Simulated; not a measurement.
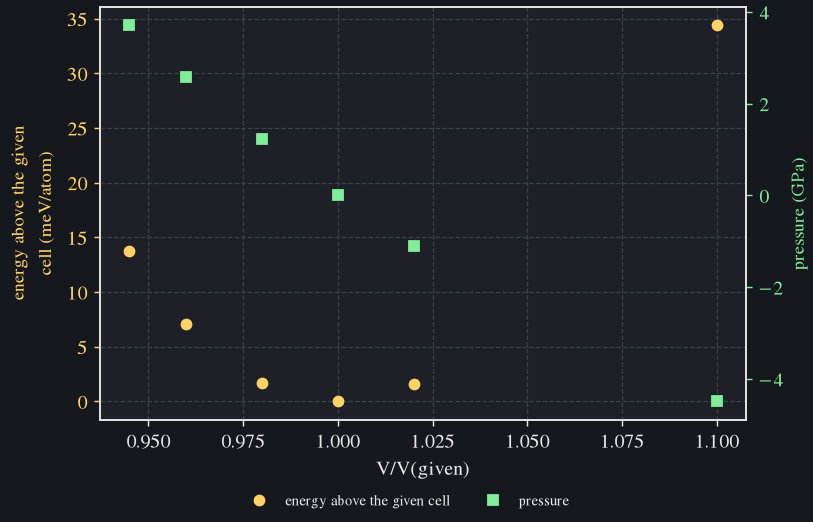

The figure shows the energy above the given cell and pressure against V/V(given) for YbS, space group P6_3/mmc (No. 194) (cell built by us, not taken from a database).

Cell as given: a = 3.916 Å, b = 3.916 Å, c = 6.810 Å, α = 90.00°, β = 90.00°, γ = 120.00°; 4 atoms.

How it was computed, with an electronic-structure code: plane-wave density functional theory, PAW datasets, Gaussian smearing 0.05 eV: equation of state, the given cell scaled in volume with shape and atoms relaxed at each volume (as far as symmetry leaves them free); third-order Birch-Murnaghan fit. Level: PBE, no spin polarisation.

- PAW set: soft_2
- wave cutoff: 420 eV
- k mesh: 10×10×6

V(given) is 22.61 Å³/atom.

The points at V/V(given) 1.040 and 1.070 are left out of the plot. What values does the calculation give there?

| V/V(given) | energy above the given cell (meV/atom) | pressure (GPa) |
| --- | --- | --- |
| 1.040 | 6.07 | −2.086 |
| 1.070 | 17.69 | −3.384 |

Wall times with 4 atoms in the input, where recorded: PBE fixed-volume relaxation (7 runs), 19 to 24 s each; PBE single point, 32 s. They ran on 2 threads of Arm Neoverse V2. Each time covers all that its run computed. The hosts were shared, so the times are rough. The program was a development build.
